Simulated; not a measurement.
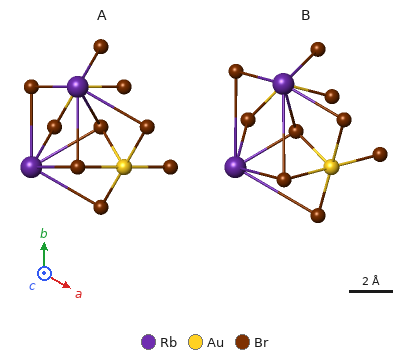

Two geometries of crystalline RbAuBr3 (built on the NaNbO3-161 type type), drawn at one scale. One is the start of a relaxation, the other its converged end. A ball-and-stick model of the atoms within 4.2 Å of the atom that moves most (axes of the conventional cell (3 times the calculation's cell)), seen along the c axis. Lengths and directions refer to the drawn axes.

These are results of DFT, PBEsol, plane waves, PAW, not measurements. (plane-wave cutoff 420 eV; k-point mesh 4 × 4 × 4; occupations fermi dirac; smearing width 0.03 eV; no spin polarisation; cell and atoms relaxed; force threshold 0.01 eV/Å; at most 120 steps)

**Which geometry has the lower energy?**

Structure A is the relaxed one. Over 7 accepted moves (9 points after the start) the energy falls by 135 meV per atom. Largest force component: 0.61 eV/Å at the start, 0.0019 eV/Å at the end. The pressure goes from −3.06 to 0.00 GPa. The line search rejected the trial step at point 7 of the run, counted from 0. The SCF was repeated once at an unchanged geometry on a basis and grid sized afresh for the cell, which shifted the energy by 0.4 meV per atom at most. The largest moves relative to the cell, 0.60 Å, are those of Br atoms. By element the largest moves are Br 0.60 Å, Rb 0.37 Å, Au 0.13 Å. Cell: a = b 7.772 → 7.504 Å (−3.4 %), c 19.595 → 18.386 Å (−6.2 %). Volume −12.5 %. Near-neighbour distances that change, for instance: Br–Rb 4.514 → 3.753 Å, Br–Rb 3.343 → 3.751 Å, Au–Br 3.009 → 2.653 Å, Br–Rb 3.538 → 3.757 Å. Bond angles that change, for instance: Au–Br–Au 153.4° → 180.0°, Rb–Br–Rb 107.5° → 89.9°, Rb–Br–Au 107.0° → 90.0°. The space group (tolerance 0.01 Å) goes from R3c (No. 161) to Pm-3m (No. 221). The run took 100 s on 4 threads of Intel(R) Xeon(R) Processor @ 2.50GHz (Skylake/Cascade Lake) (shared host), peak memory 0.88 GiB.
